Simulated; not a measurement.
System: TbO₂, space group Fm-3m (No. 225) (one of a set of cubic test structures, which need not be the stable phase).

Calculation (development build): equation of state of a cubic crystal from periodic Kohn-Sham density functional theory without spin, third-order Birch-Murnaghan fit to the free energies; pressure corrected for the finite basis. Level: PBE.

```csv
setting,value
structure type,fluorite
atoms in cell,3
space group number,225
lattice centring,face-centred primitive
k mesh,12×12×12
occupation method,Fermi–Dirac
occupation width,0.06123 eV
wave cutoff,700 eV
datasets,hard PAW
density tolerance,1e-09 eV
bands,27
density cutoff ratio,4
search for lower states,default
```

What does the calculation give for the energy above the lowest point and pressure against volume? The volume takes the values 11.62, 11.87, 12.12, 12.37, 12.61, 12.86, 13.11 Å³/atom.

A third-order Birch–Murnaghan fit gives V0 = 12.37 Å³/atom, B0 = 155 GPa and B′ = 4.5. The energy above the lowest point is 24.1 meV/atom at volume 11.62 Å³/atom and 19.4 meV/atom at 13.11 Å³/atom; the lowest computed point is at volume 12.37 Å³/atom (0.0 meV/atom). The pressure falls from 11.0 GPa at volume 11.62 Å³/atom to −7.9 GPa at 13.11 Å³/atom, and changes sign near 12.37 Å³/atom.

| volume (Å³/atom) | energy above the lowest point (meV/atom) | pressure (GPa) |
| --- | --- | --- |
| 11.62 | 24.1 | 11.0 |
| 11.87 | 10.3 | 6.9 |
| 12.12 | 2.5 | 3.3 |
| 12.37 | 0.0 | 0.0 |
| 12.61 | 2.3 | −3.0 |
| 12.86 | 9.0 | −5.6 |
| 13.11 | 19.4 | −7.9 |

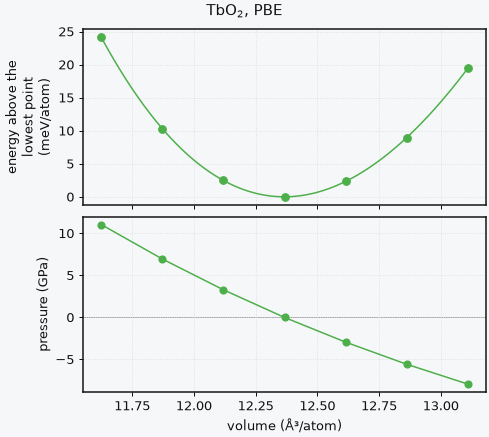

Keep in mind: modest k-mesh, values are not fully converged in k; open f shell treated without spin.
